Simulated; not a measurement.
**GdN: density, localisation and related maps**

The calculation's input:

```
crystal:
  lattice:
    - [3.0188911066, 0.0, 0.0]
    - [0.0, 3.0188911066, 0.0]
    - [0.0, 0.0, 3.0188911066]
  atoms:
    - { symbol: Gd, position: [0.0, 0.0, 0.0], spin: 7.65 }
    - { symbol: "N", position: [0.5, 0.5, 0.5066249491] }
basis:
  ecutwfc: 500
  ecutrho_ratio: 4
kpoints:
  mp_grid: { grid: [12, 12, 12] }
hamiltonian:
  xc: r2scan
scf:
  occupations: { method: gaussian, width: 0.05 }
output:
  forces: true
  stress: true
  eigenvalues: true
  populations: true
  write_density: true
  write_potential: true
  elf: true
  volumetric_format: npy
magnetization:
  spin_polarized: true
checkpoint:
  read: start.run
  write: ck
  compress: false
  write_wavefunctions: false
  write_every: 100000
```

Run with:

```sh
dft run input.yaml --threads 2 --pin off --max-ram 2662MiB --backend cpu --events-out ev --progress --plain --runs-dir out
```

Below, planes, directions and counts refer to the conventional cell (a = 3.02 Å, b = 3.02 Å, c = 3.02 Å, α = 90.00°, β = 90.00°, γ = 90.00°).

Space group P4mm; started from the CsCl prototype, which need not be the ambient phase; changed on purpose from its base cell (atom 2 (N) moved 0.02 A along z); spin-polarised.

Method: DFT r2SCAN, scalar-relativistic, plane waves, PAW.

In a PAW calculation such maps are meaningful between the atoms, not at the nuclei.

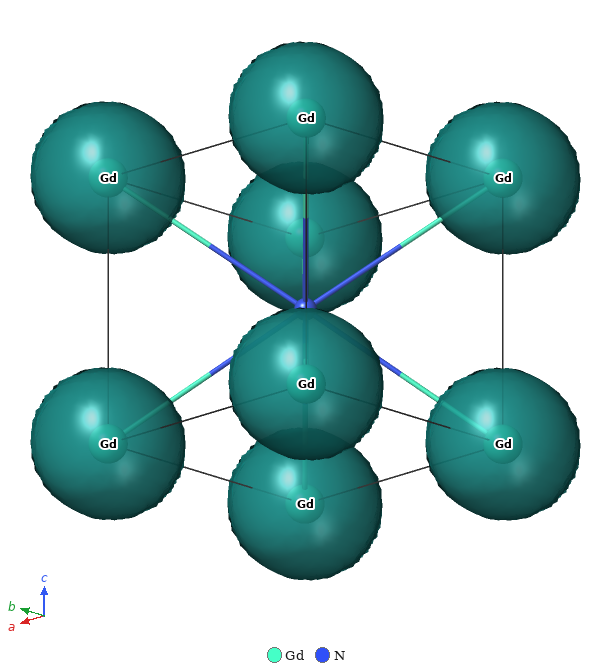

Figure 1. Isosurfaces of the magnetisation density (up minus down) at +0.4 (teal) and −0.4 e/Å³ (pink), seen at an oblique angle. Sticks mark near contacts.

Which atoms carry the moments, and with what signs?

The largest spin moments sit on Gd: +6.9 μB in one cell of 2 atoms, with smaller moments on other sites: N (up to −0.11 μB): parallel main moments, as the calculation's own cell holds one site of this kind. The cell of the calculation (2 atoms) carries 7.0 μB of net spin moment. Only one sign reaches the isovalue.

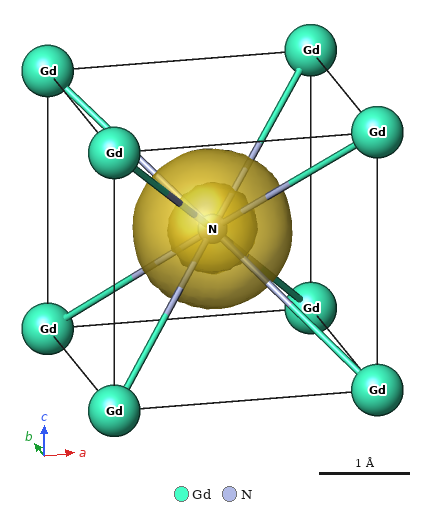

Figure 2. Isosurface of the electron localisation function at 0.75 (yellow), seen at an oblique angle. Only the valence region is drawn (cores and ρ < 0.01 e/Å³ removed). Sticks mark near contacts.

What do the ELF domains correspond to?

The ELF exceeds this value in one region wrapped around N (its valence shell), counted in one cell of 2 atoms. Regions shared between cells count once. Profiles from the grid: Gd–N (2.60 Å): the ELF peaks at about 0.85 in the valence shell of N, 0.7 Å from its nucleus, and drops to about 0.15 between the two atoms (no shared electron pair shows on this line).

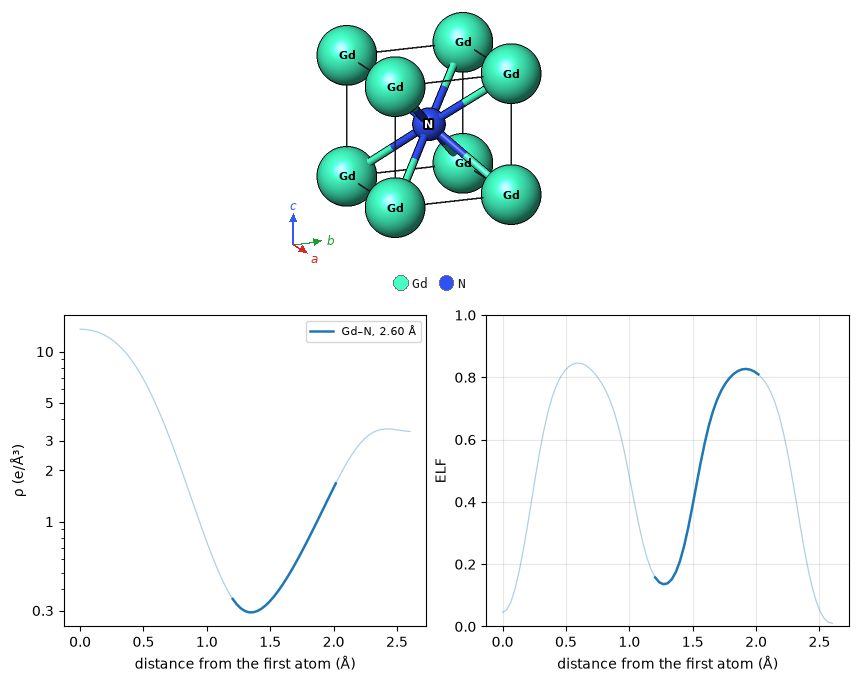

Figure 3. Valence electron density and electron localisation function along straight lines between neighbouring atoms. Thin, pale parts lie inside the atomic spheres. The structure is drawn too.

What can be read from the curves?

Gd–N (2.60 Å): the density is about 0.3 e/Å³ at the midpoint; the ELF peaks at about 0.85 in the valence shell of N, 0.7 Å from its nucleus, and drops to about 0.15 between the two atoms: no shared electron pair shows on this line.

Does the calculation give a band gap?

It has no gap at the Fermi level in this calculation; for some compounds with open d or f shells that is a failure of the functional, or of the magnetic order tried, and not a property.

The r2SCAN single point behind this (2 atoms in its input) took 25 s of wall time on 2 threads of Arm Neoverse V2, with a peak memory of 0.61 GiB. The host was shared with other jobs. The program was a development build.
